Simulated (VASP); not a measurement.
Geometry relaxation of Ge (part 1 of 6)

The run: geometry relaxation of Ge (4 atoms in the cell). Method and program: Kohn-Sham DFT of a periodic cell, LDA, VASP PAW LDA potentials, recommended, no spin polarisation (VASP 6.6.1).

The structure was built on a prototype by a generator; it need not be a known phase.

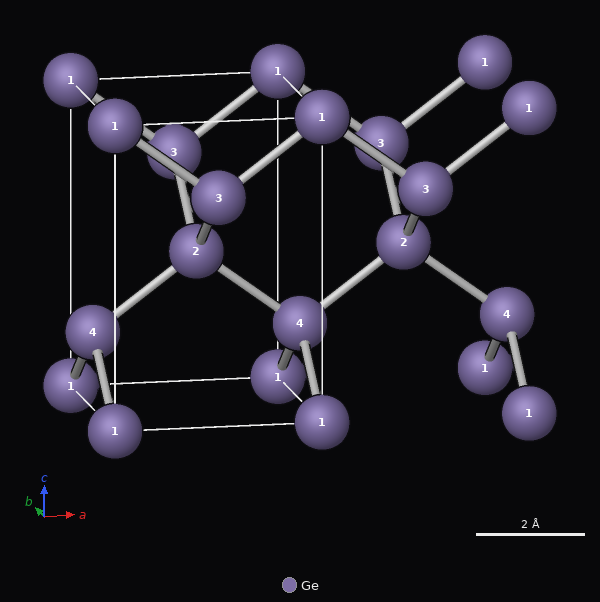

**Figure 1.** The structure as given in the input (ball-and-stick view of the cell of the calculation, set on other vectors, repeated 2 × 1 × 1, seen slightly off an axis; atoms are numbered from 1 in the order of the input). An atom can appear more than once, as a periodic image. Near neighbours in the periodic cell (some may lie outside the picture): Ge has 4 Ge at 2.44 to 2.51 Å.

**Results in brief**

```tsv
quantity	value
outcome	converged
space group (tolerance 0.01 Å)	Imma (74)
electrons treated	56
free energy	−20.6033 eV
gap on the k-point mesh	none (metallic)
pressure	−8.87 GPa
final volume	69.89 Å³
largest force (length of the vector) at the end	0.005 eV/Å
final cell	a = 4.094 Å, b = 5.789 Å, c = 2.949 Å, α = 90.00°, β = 90.00°, γ = 90.00°
hardware	1 thread of AMD EPYC (Zen 3), 1656 GiB of memory available, shared host
wall time	4.3 min
peak memory	0.09 GiB
```

The k-point mesh may be coarse for a cell of this size, so the results may not be converged. The volume changed by more than 5 % on the plane waves of the start, so the result carries a basis error; a second relaxation from the end is advised.

**INCAR**
```
SYSTEM = Ge
  ALGO = Fast
  EDIFF = 1E-7
  EDIFFG = -0.01
  ENCUT = 220
  GGA = CA
  IBRION = 2
  ISIF = 3
  ISMEAR = 0
  LASPH = .TRUE.
  LATTICE_CONSTRAINTS = .FALSE. .FALSE. .TRUE.
  LCHARG = .FALSE.
  LREAL = .FALSE.
  LWAVE = .FALSE.
  NELM = 60
  NSW = 40
  PREC = Accurate
  SIGMA = 0.02
```

**KPOINTS**
```
k-points
0
G
  3 2 3
  0 0 0
```

**POSCAR**
```
Ge
1.0
    4.0937264739      0.0000000000      0.0000000000
    0.0000000000      5.7894035000      0.0000000000
    0.0000000000      0.0000000000      3.9176422969
Ge
4
Direct
    0.0000000000      0.0000000000      0.0000000000
    0.5000000000      0.5000000000      0.5000000000
    0.0000000000      0.2500000000      0.5000000000
    0.5000000000      0.7500000000      0.0000000000
```

Run as:
```bash
cat potpaw_LDA.64/Ge_d/POTCAR > POTCAR
mpirun -np 1 vasp_std > vasp.out
```

**OSZICAR**
```
N       E                     dE             d eps       ncg     rms          rms(c)
DAV:   1     0.375131004329E+03    0.37513E+03   -0.20192E+04   536   0.224E+03
DAV:   2     0.267714734792E+02   -0.34836E+03   -0.34447E+03   528   0.502E+02
DAV:   3    -0.171665598172E+02   -0.43938E+02   -0.43782E+02   649   0.132E+02
DAV:   4    -0.181785508746E+02   -0.10120E+01   -0.10103E+01   541   0.228E+01
DAV:   5    -0.181929834120E+02   -0.14433E-01   -0.14394E-01   646   0.256E+00    0.507E+00
RMM:   6    -0.177686525313E+02    0.42433E+00   -0.39725E-01   574   0.626E+00    0.273E+00
RMM:   7    -0.176215201878E+02    0.14713E+00   -0.39383E-01   573   0.586E+00    0.293E-01
RMM:   8    -0.176194071562E+02    0.21130E-02   -0.43097E-02   564   0.134E+00    0.193E-01
RMM:   9    -0.176199446702E+02   -0.53751E-03   -0.47076E-03   589   0.480E-01    0.117E-01
RMM:  10    -0.176201186595E+02   -0.17399E-03   -0.10997E-03   575   0.263E-01    0.266E-02
RMM:  11    -0.176201359911E+02   -0.17332E-04   -0.29367E-04   592   0.125E-01    0.371E-03
RMM:  12    -0.176201448655E+02   -0.88744E-05   -0.88819E-05   704   0.617E-02    0.609E-03
RMM:  13    -0.176201453589E+02   -0.49341E-06   -0.83375E-06   585   0.196E-02    0.131E-03
RMM:  14    -0.176201456524E+02   -0.29344E-06   -0.26948E-06   561   0.941E-03    0.235E-03
RMM:  15    -0.176201456869E+02   -0.34541E-07   -0.40079E-07   367   0.325E-03
   1 F= -.17620146E+02 E0= -.17619883E+02  d E =-.176201E+02
       N       E                     dE             d eps       ncg     rms          rms(c)
DAV:   1    -0.216440802225E+03   -0.19882E+03   -0.26322E+03   658   0.434E+02    0.119E+02
RMM:   2    -0.711147158329E+02    0.14533E+03   -0.43935E+02   614   0.259E+02    0.603E+01
RMM:   3    -0.679740536606E+01    0.64317E+02   -0.10188E+02   610   0.940E+01    0.200E+01
RMM:   4    -0.239372963582E+01    0.44037E+01   -0.25858E+01   588   0.434E+01    0.106E+01
RMM:   5    -0.295316605485E+01   -0.55944E+00   -0.60443E+00   645   0.229E+01    0.366E+00
RMM:   6    -0.286682578649E+01    0.86340E-01   -0.13902E+00   638   0.988E+00    0.150E+00
RMM:   7    -0.289099257872E+01   -0.24167E-01   -0.26223E-01   652   0.391E+00    0.899E-01
RMM:   8    -0.289171118608E+01   -0.71861E-03   -0.48090E-02   653   0.151E+00    0.357E-01
RMM:   9    -0.289287999539E+01   -0.11688E-02   -0.13637E-02   641   0.635E-01    0.131E-01
RMM:  10    -0.289355489376E+01   -0.67490E-03   -0.68625E-03   654   0.277E-01    0.190E-01
RMM:  11    -0.289401956002E+01   -0.46467E-03   -0.46577E-03   607   0.148E-01    0.325E-02
RMM:  12    -0.289440618788E+01   -0.38663E-03   -0.34030E-03   606   0.934E-02    0.186E-02
RMM:  13    -0.289472374511E+01   -0.31756E-03   -0.27253E-03   621   0.432E-02    0.781E-03
RMM:  14    -0.289497202494E+01   -0.24828E-03   -0.21422E-03   626   0.264E-02    0.126E-02
RMM:  15    -0.289517394481E+01   -0.20192E-03   -0.17600E-03   465   0.167E-02    0.133E-02
RMM:  16    -0.289534164975E+01   -0.16770E-03   -0.13947E-03   481   0.178E-02    0.189E-02
RMM:  17    -0.289546352401E+01   -0.12187E-03   -0.11730E-03   654   0.244E-02    0.106E-02
RMM:  18    -0.289556867200E+01   -0.10515E-03   -0.92148E-04   472   0.142E-02    0.105E-02
RMM:  19    -0.289565444063E+01   -0.85769E-04   -0.77060E-04   444   0.114E-02    0.901E-03
RMM:  20    -0.289572505803E+01   -0.70617E-04   -0.62322E-04   352   0.843E-03    0.101E-02
RMM:  21    -0.289578247373E+01   -0.57416E-04   -0.52533E-04   468   0.957E-03    0.785E-03
RMM:  22    -0.289583281103E+01   -0.50337E-04   -0.43056E-04   478   0.905E-03    0.118E-02
RMM:  23    -0.289587429346E+01   -0.41482E-04   -0.36605E-04   336   0.641E-03    0.134E-02
RMM:  24    -0.289590828511E+01   -0.33992E-04   -0.30469E-04   354   0.625E-03    0.142E-02
RMM:  25    -0.289593666682E+01   -0.28382E-04   -0.25986E-04   167   0.504E-03    0.145E-02
RMM:  26    -0.289596043860E+01   -0.23772E-04   -0.21799E-04   190   0.515E-03    0.147E-02
RMM:  27    -0.289598137083E+01   -0.20932E-04   -0.18693E-04   205   0.510E-03    0.155E-02
RMM:  28    -0.289599664570E+01   -0.15275E-04   -0.15810E-04   424   0.583E-03    0.139E-02
RMM:  29    -0.289600948968E+01   -0.12844E-04   -0.13595E-04   452   0.629E-03    0.119E-02
RMM:  30    -0.289602024003E+01   -0.10750E-04   -0.11510E-04   459   0.597E-03    0.980E-03
RMM:  31    -0.289602976092E+01   -0.95209E-05   -0.98930E-05   445   0.537E-03    0.805E-03
RMM:  32    -0.289603814854E+01   -0.83876E-05   -0.83732E-05   366   0.459E-03    0.707E-03
RMM:  33    -0.289604508863E+01   -0.69401E-05   -0.72547E-05   436   0.572E-03    0.514E-03
RMM:  34    -0.289605132901E+01   -0.62404E-05   -0.61274E-05   356   0.408E-03    0.442E-03
RMM:  35    -0.289605682345E+01   -0.54944E-05   -0.53009E-05   356   0.382E-03    0.421E-03
RMM:  36    -0.289606136184E+01   -0.45384E-05   -0.45158E-05   375   0.367E-03    0.347E-03
RMM:  37    -0.289606543726E+01   -0.40754E-05   -0.39114E-05   321   0.309E-03    0.338E-03
RMM:  38    -0.289606937344E+01   -0.39362E-05   -0.33799E-05   436   0.450E-03    0.504E-03
RMM:  39    -0.289607241947E+01   -0.30460E-05   -0.29251E-05   320   0.286E-03    0.499E-03
RMM:  40    -0.289607496344E+01   -0.25440E-05   -0.25276E-05   299   0.301E-03    0.482E-03
RMM:  41    -0.289607659661E+01   -0.16332E-05   -0.22473E-05   487   0.502E-03    0.204E-03
RMM:  42    -0.289607843104E+01   -0.18344E-05   -0.19374E-05   426   0.398E-03    0.421E-04
RMM:  43    -0.289608013843E+01   -0.17074E-05   -0.16711E-05   342   0.255E-03    0.538E-04
RMM:  44    -0.289608161036E+01   -0.14719E-05   -0.14517E-05   178   0.230E-03    0.512E-04
RMM:  45    -0.289608289754E+01   -0.12872E-05   -0.12806E-05   265   0.264E-03    0.330E-04
RMM:  46    -0.289608402622E+01   -0.11287E-05   -0.11227E-05   306   0.279E-03    0.189E-04
RMM:  47    -0.289608501804E+01   -0.99182E-06   -0.98683E-06   198   0.254E-03    0.181E-04
RMM:  48    -0.289608589090E+01   -0.87286E-06   -0.87057E-06   241   0.251E-03    0.231E-04
RMM:  49    -0.289608665412E+01   -0.76322E-06   -0.76586E-06   185   0.228E-03    0.228E-04
RMM:  50    -0.289608733519E+01   -0.68107E-06   -0.68868E-06   187   0.258E-03    0.230E-04
RMM:  51    -0.289608795452E+01   -0.61933E-06   -0.64431E-06   193   0.300E-03    0.202E-04
RMM:  52    -0.289608844658E+01   -0.49206E-06   -0.54994E-06   178   0.262E-03    0.184E-04
RMM:  53    -0.289608891305E+01   -0.46647E-06   -0.46957E-06   178   0.202E-03    0.157E-04
RMM:  54    -0.289608933054E+01   -0.41749E-06   -0.42132E-06   187   0.204E-03    0.183E-04
RMM:  55    -0.289608969709E+01   -0.36655E-06   -0.37499E-06   220   0.235E-03    0.326E-04
RMM:  56    -0.289609002699E+01   -0.32990E-06   -0.33434E-06   220   0.218E-03    0.388E-04
RMM:  57    -0.289609032191E+01   -0.29492E-06   -0.29809E-06   223   0.216E-03    0.499E-04
RMM:  58    -0.289609061315E+01   -0.29124E-06   -0.29418E-06   241   0.225E-03    0.631E-04
RMM:  59    -0.289609084384E+01   -0.23069E-06   -0.24080E-06   195   0.228E-03    0.609E-04
RMM:  60    -0.289609105718E+01   -0.21333E-06   -0.21992E-06   237   0.219E-03
   2 F= -.28960911E+01 E0= -.28952075E+01  d E =0.147241E+02
       N       E                     dE             d eps       ncg     rms          rms(c)
DAV:   1    -0.188178464076E+03   -0.18528E+03   -0.57241E+03   588   0.198E+03    0.882E+01
RMM:   2    -0.864352267453E+02    0.10174E+03   -0.65318E+02   699   0.251E+02    0.461E+01
RMM:   3    -0.227644120933E+02    0.63671E+02   -0.24389E+02   593   0.133E+02    0.203E+01
RMM:   4    -0.195094716120E+02    0.32549E+01   -0.42040E+01   587   0.482E+01    0.902E+00
RMM:   5    -0.187717561108E+02    0.73772E+00   -0.66435E+00   591   0.206E+01    0.132E+00
RMM:   6    -0.188542081146E+02   -0.82452E-01   -0.17769E+00   587   0.116E+01    0.973E-01
RMM:   7    -0.189020143321E+02   -0.47806E-01   -0.43160E-01   642   0.506E+00    0.565E-01
RMM:   8    -0.188947453732E+02    0.72690E-02   -0.10266E-01   587   0.280E+00    0.155E-01
RMM:   9    -0.188968045705E+02   -0.20592E-02   -0.29080E-02   608   0.130E+00    0.567E-02
RMM:  10    -0.188975727082E+02   -0.76814E-03   -0.85677E-03   699   0.575E-01    0.338E-02
RMM:  11    -0.188978288638E+02   -0.25616E-03   -0.25667E-03   717   0.183E-01    0.197E-02
RMM:  12    -0.188979827109E+02   -0.15385E-03   -0.16190E-03   583   0.130E-01    0.394E-03
RMM:  13    -0.188981052131E+02   -0.12250E-03   -0.10431E-03   693   0.433E-02    0.391E-03
RMM:  14    -0.188981913858E+02   -0.86173E-04   -0.70214E-04   650   0.228E-02    0.200E-03
RMM:  15    -0.188982126265E+02   -0.21241E-04   -0.80058E-05   570   0.177E-02    0.707E-04
RMM:  16    -0.188982229933E+02   -0.10367E-04   -0.15709E-06   380   0.118E-02    0.358E-04
RMM:  17    -0.188981899540E+02    0.33039E-04    0.41042E-04   346   0.101E-02    0.939E-04
RMM:  18    -0.188981824074E+02    0.75465E-05    0.12293E-04   331   0.909E-03    0.160E-04
RMM:  19    -0.188981274686E+02    0.54939E-04    0.58287E-04   250   0.846E-03    0.136E-04
RMM:  20    -0.188981081814E+02    0.19287E-04    0.21084E-04   196   0.811E-03    0.169E-04
RMM:  21    -0.188980473655E+02    0.60816E-04    0.62503E-04   199   0.800E-03    0.189E-04
RMM:  22    -0.188980253445E+02    0.22021E-04    0.23003E-04   141   0.761E-03    0.239E-04
RMM:  23    -0.188979721063E+02    0.53238E-04    0.54379E-04   139   0.741E-03    0.291E-04
RMM:  24    -0.188979521597E+02    0.19947E-04    0.20688E-04   178   0.722E-03    0.302E-04
RMM:  25    -0.188979103527E+02    0.41807E-04    0.42772E-04   161   0.715E-03    0.306E-04
RMM:  26    -0.188978926521E+02    0.17701E-04    0.18381E-04   142   0.682E-03    0.336E-04
RMM:  27    -0.188978619905E+02    0.30662E-04    0.31557E-04   145   0.680E-03    0.374E-04
RMM:  28    -0.188978486102E+02    0.13380E-04    0.14152E-04   166   0.692E-03    0.382E-04
RMM:  29    -0.188978260398E+02    0.22570E-04    0.23519E-04   148   0.657E-03    0.390E-04
RMM:  30    -0.188978140450E+02    0.11995E-04    0.12848E-04   152   0.651E-03    0.411E-04
RMM:  31    -0.188977961906E+02    0.17854E-04    0.18808E-04   142   0.632E-03    0.432E-04
RMM:  32    -0.188977848202E+02    0.11370E-04    0.12245E-04   136   0.630E-03    0.450E-04
RMM:  33    -0.188977696566E+02    0.15164E-04    0.16046E-04   145   0.644E-03    0.459E-04
RMM:  34    -0.188977585377E+02    0.11119E-04    0.11933E-04   141   0.616E-03    0.479E-04
RMM:  35    -0.188977455594E+02    0.12978E-04    0.13813E-04   142   0.617E-03    0.491E-04
RMM:  36    -0.188977350961E+02    0.10463E-04    0.11263E-04   147   0.602E-03    0.523E-04
RMM:  37    -0.188977236241E+02    0.11472E-04    0.12281E-04   145   0.597E-03    0.544E-04
RMM:  38    -0.188977136525E+02    0.99716E-05    0.10751E-04   134   0.576E-03    0.550E-04
RMM:  39    -0.188977033036E+02    0.10349E-04    0.11126E-04   141   0.589E-03    0.563E-04
RMM:  40    -0.188976939793E+02    0.93243E-05    0.10076E-04   138   0.594E-03    0.570E-04
RMM:  41    -0.188976846312E+02    0.93481E-05    0.10087E-04   140   0.573E-03    0.585E-04
RMM:  42    -0.188976760254E+02    0.86058E-05    0.93222E-05   136   0.570E-03    0.596E-04
RMM:  43    -0.188976676061E+02    0.84193E-05    0.91207E-05   133   0.562E-03    0.609E-04
RMM:  44    -0.188976597748E+02    0.78313E-05    0.85148E-05   141   0.562E-03    0.617E-04
RMM:  45    -0.188976522432E+02    0.75316E-05    0.81965E-05   130   0.551E-03    0.620E-04
RMM:  46    -0.188976452077E+02    0.70355E-05    0.76794E-05   125   0.539E-03    0.632E-04
RMM:  47    -0.188976385125E+02    0.66952E-05    0.73171E-05   145   0.558E-03    0.643E-04
RMM:  48    -0.188976322317E+02    0.62808E-05    0.68807E-05   128   0.524E-03    0.641E-04
RMM:  49    -0.188976262973E+02    0.59344E-05    0.65104E-05   136   0.539E-03    0.633E-04
RMM:  50    -0.188976207408E+02    0.55565E-05    0.61069E-05   155   0.546E-03    0.611E-04
RMM:  51    -0.188976155334E+02    0.52074E-05    0.57380E-05   131   0.523E-03    0.612E-04
RMM:  52    -0.188976106499E+02    0.48835E-05    0.53879E-05   161   0.548E-03    0.586E-04
RMM:  53    -0.188976060880E+02    0.45619E-05    0.50443E-05   144   0.555E-03    0.577E-04
RMM:  54    -0.188976018200E+02    0.42680E-05    0.47270E-05   138   0.542E-03    0.584E-04
RMM:  55    -0.188975978269E+02    0.39931E-05    0.44287E-05   147   0.552E-03    0.587E-04
RMM:  56    -0.188975940841E+02    0.37428E-05    0.41566E-05   139   0.517E-03    0.588E-04
RMM:  57    -0.188975905772E+02    0.35069E-05    0.38990E-05   138   0.525E-03    0.598E-04
RMM:  58    -0.188975872933E+02    0.32839E-05    0.36504E-05   144   0.552E-03    0.596E-04
RMM:  59    -0.188975842165E+02    0.30768E-05    0.34226E-05   145   0.534E-03    0.605E-04
RMM:  60    -0.188975813323E+02    0.28842E-05    0.32097E-05   142   0.528E-03
   3 F= -.18897581E+02 E0= -.18897581E+02  d E =-.127744E+01
       N       E                     dE             d eps       ncg     rms          rms(c)
DAV:   1    -0.191780385948E+02   -0.28045E+00   -0.41817E+00   563   0.228E+01    0.312E+00
RMM:   2    -0.190130399177E+02    0.16500E+00   -0.53216E-01   592   0.704E+00    0.175E+00
RMM:   3    -0.189299048509E+02    0.83135E-01   -0.20319E-01   593   0.380E+00    0.221E-01
RMM:   4    -0.189313434488E+02   -0.14386E-02   -0.39477E-02   614   0.150E+00    0.213E-01
RMM:   5    -0.189322458583E+02   -0.90241E-03   -0.11383E-02   643   0.642E-01    0.160E-01
RMM:   6    -0.189327106691E+02   -0.46481E-03   -0.50543E-03   597   0.349E-01    0.388E-02
RMM:   7    -0.189331967222E+02   -0.48605E-03   -0.46129E-03   634   0.174E-01    0.162E-02
RMM:   8    -0.189336969965E+02   -0.50027E-03   -0.43434E-03   714   0.789E-02    0.186E-02
RMM:   9    -0.189342132985E+02   -0.51630E-03   -0.46014E-03   667   0.333E-02    0.237E-02
RMM:  10    -0.189347411539E+02   -0.52786E-03   -0.47680E-03   575   0.243E-02    0.713E-03
RMM:  11    -0.189352837883E+02   -0.54263E-03   -0.49807E-03   588   0.245E-02    0.836E-03
RMM:  12    -0.189358347417E+02   -0.55095E-03   -0.51055E-03   431   0.197E-02    0.607E-03
RMM:  13    -0.189363929713E+02   -0.55823E-03   -0.52245E-03   347   0.179E-02    0.680E-03
RMM:  14    -0.189369566550E+02   -0.56368E-03   -0.53170E-03   332   0.175E-02    0.464E-03
RMM:  15    -0.189375273815E+02   -0.57073E-03   -0.54183E-03   341   0.180E-02    0.223E-03
RMM:  16    -0.189381093294E+02   -0.58195E-03   -0.55502E-03   349   0.184E-02    0.256E-03
RMM:  17    -0.189387045490E+02   -0.59522E-03   -0.56993E-03   215   0.182E-02    0.324E-03
RMM:  18    -0.189393148430E+02   -0.61029E-03   -0.58636E-03   262   0.189E-02    0.385E-03
RMM:  19    -0.189399434147E+02   -0.62857E-03   -0.60553E-03   356   0.196E-02    0.437E-03
RMM:  20    -0.189405941860E+02   -0.65077E-03   -0.62809E-03   164   0.195E-02    0.511E-03
RMM:  21    -0.189412713089E+02   -0.67712E-03   -0.65449E-03   141   0.200E-02    0.588E-03
RMM:  22    -0.189419792167E+02   -0.70791E-03   -0.68498E-03   156   0.209E-02    0.672E-03
RMM:  23    -0.189427224893E+02   -0.74327E-03   -0.71971E-03   162   0.215E-02    0.760E-03
RMM:  24    -0.189435058634E+02   -0.78337E-03   -0.75887E-03   158   0.218E-02    0.851E-03
RMM:  25    -0.189443342489E+02   -0.82839E-03   -0.80263E-03   150   0.224E-02    0.949E-03
RMM:  26    -0.189452127894E+02   -0.87854E-03   -0.85122E-03   154   0.231E-02    0.105E-02
RMM:  27    -0.189461468543E+02   -0.93406E-03   -0.90490E-03   153   0.236E-02    0.116E-02
RMM:  28    -0.189471421794E+02   -0.99533E-03   -0.96398E-03   163   0.245E-02    0.128E-02
RMM:  29    -0.189482047732E+02   -0.10626E-02   -0.10288E-02   159   0.248E-02    0.141E-02
RMM:  30    -0.189493404491E+02   -0.11357E-02   -0.10991E-02   166   0.254E-02    0.154E-02
RMM:  31    -0.189505563658E+02   -0.12159E-02   -0.11761E-02   155   0.259E-02    0.169E-02
RMM:  32    -0.189518603601E+02   -0.13040E-02   -0.12606E-02   157   0.267E-02    0.184E-02
RMM:  33    -0.189532608642E+02   -0.14005E-02   -0.13530E-02   156   0.275E-02    0.201E-02
RMM:  34    -0.189547670808E+02   -0.15062E-02   -0.14541E-02   167   0.282E-02    0.219E-02
RMM:  35    -0.189563889693E+02   -0.16219E-02   -0.15645E-02   159   0.288E-02    0.238E-02
RMM:  36    -0.189581373543E+02   -0.17484E-02   -0.16850E-02   167   0.298E-02    0.259E-02
RMM:  37    -0.189600239059E+02   -0.18866E-02   -0.18165E-02   176   0.305E-02    0.281E-02
RMM:  38    -0.189620612445E+02   -0.20373E-02   -0.19597E-02   176   0.310E-02    0.306E-02
RMM:  39    -0.189642628146E+02   -0.22016E-02   -0.21154E-02   170   0.319E-02    0.332E-02
RMM:  40    -0.189666430290E+02   -0.23802E-02   -0.22843E-02   169   0.327E-02    0.360E-02
```
